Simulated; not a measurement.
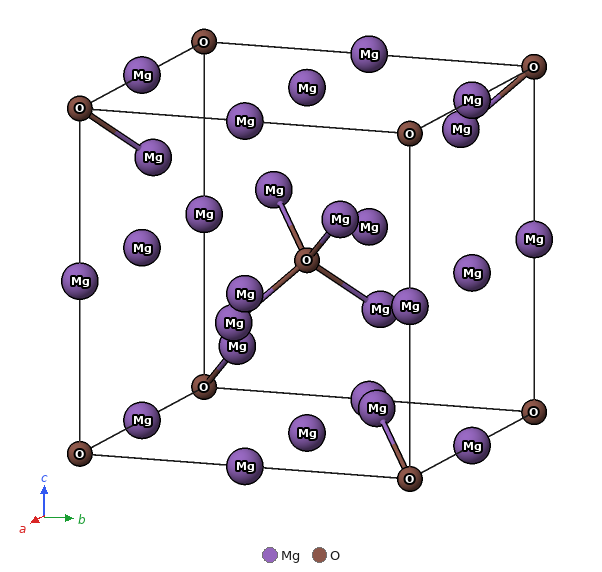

The image is a ball-and-stick drawing of a crystal, viewed slightly off an axis. The parallelepiped is the conventional unit cell. Cell: a = 7.20 Å, b = 7.20 Å, c = 7.20 Å, α = 90.00°, β = 90.00°, γ = 90.00°.

It goes back to a random cell made by a generator, so it need not be a real form of the compound. Earlier steps of the study, as a rule a relaxation of our own, may have changed the cell and positions, so they can lie some per cent off the listed ones. A calculation with the program used it as input.

Q: Give a description of the structure.

A: Chemical formula Mg7O. Its lattice is body-centred cubic, its space group I-43m (No. 217). Counting shared atoms by their share gives 14 Mg, 2 O, or 16 atoms. The neighbours of O are four Mg in a tetrahedral arrangement at about 2.0 Å. Mg takes two kinds of site: 6b with no bonds drawn; 8c with one O at about 2.0 Å. The bonds build separate Mg4O groups; some Mg atoms get no bond from the drawing's distance rule.

Computational set-up: DFT PBE, scalar-relativistic, plane waves, PAW, plane waves up to 420 eV, k-points about 0.15 Å⁻¹ apart, Gaussian smearing of 0.1 eV, no spin polarisation.

Q: How large a gap does the method give, if there is one?

A: No gap: in this calculation bands cross the Fermi level.

Q: What does a Bader analysis give?

A: Mg -0.49 to +0.83 e; O -1.86 e.

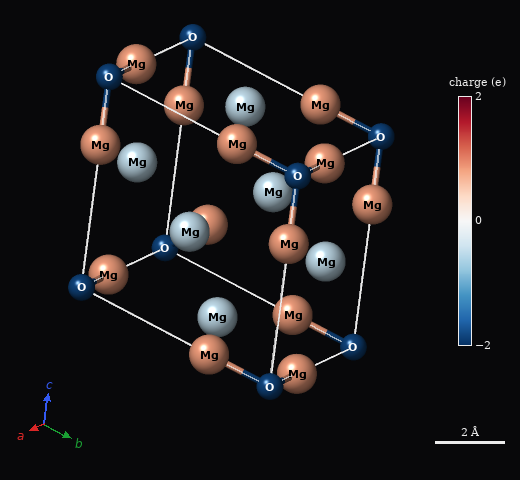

The atoms coloured by those charges. The run's cell of 8 atoms is drawn, so axes and origin can differ from the first picture.

Q: Is the structure in equilibrium?

A: Yes. All forces vanish to within 0.01 eV/Å. The pressure is 0.0 GPa, close to zero.

The PBE single point behind this (8 atoms in its input) needed 6.3 min of wall time on one thread of Intel Xeon at 2.5 GHz (Skylake/Cascade Lake), with a peak memory of 0.79 GiB. Command: `dft run input.yaml --threads 1 --pin off --max-ram 2560MiB --backend cpu --events-out ev --progress --plain --runs-dir out`. The host was shared, and the program was a development build.
